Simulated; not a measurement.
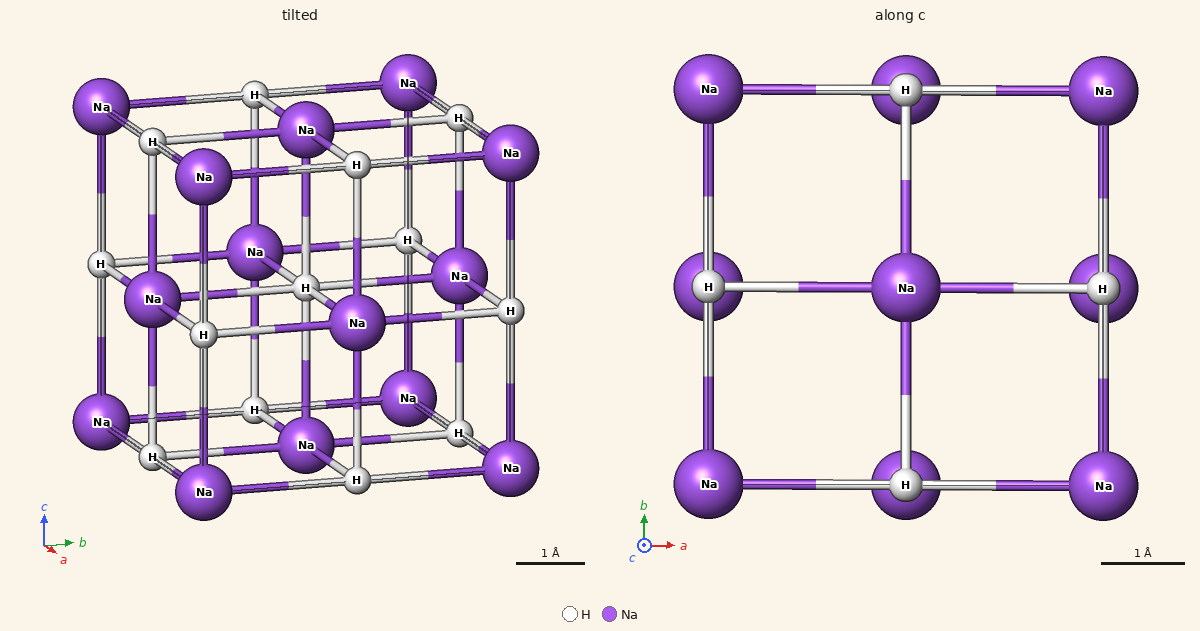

The image is a ball-and-stick drawing of a crystal, viewed slightly off an axis and along the c axis. One drawn cell (a repeat of the simulation cell) is outlined, and atoms on its boundary appear in each equivalent place.

NaH, a = 4.795 Å, b = 4.795 Å, c = 4.795 Å, α = 90.00°, β = 90.00°, γ = 90.29°. Strictly the space group is Immm (No. 71, within 0.01 Å). It is a distorted form of a face-centred cubic structure, space group Fm-3m (No. 225) within 0.25 Å: rock salt (NaCl type). It goes back to a structure type filled with these elements by a generator (whether the compound takes this form wasn't checked). The cell was then strained or its atoms displaced on purpose. A calculation with the program used it as input.

This one geometry was computed with an electronic-structure code (DFT, plane waves, PAW) at three levels of theory: HSE06, PBE and r2SCAN. It was relaxed with r2SCAN and then strained.

How does the band gap change with the level of theory?

Answer. PBE: a gap of 3.79 eV, indirect; r2SCAN: a gap of 4.39 eV, indirect; HSE06: a gap of 4.83 eV, indirect.

Collect the results in a table.

Answer.
| level | cutoff (eV) | k-mesh of the run's cell | gap (eV) | pressure (GPa) |
| --- | --- | --- | --- | --- |
| HSE06 | 420 | 6×6×6 | 4.83 | 0.2 |
| PBE | 420 | 10×10×10 | 3.79 | 0.6 |
| r2SCAN | 500 | 10×10×10 | 4.39 | 0.0 |

Gaps are taken on the k-mesh, the band path or extra points of each run.

Wall-clock times with 2 atoms in the input: PBE single point, 1.7 s; r2SCAN single point, 4.4 s; HSE06 single point, 23 s. They ran on 2 threads of Arm Neoverse V1. Launch command: `dft run input.yaml --threads 2 --pin off --max-ram 2211MiB --backend cpu --events-out ev --progress --plain --runs-dir out`. The times give a sense of scale, and aren't a controlled comparison. The hosts were shared with other jobs. The program was a development build.
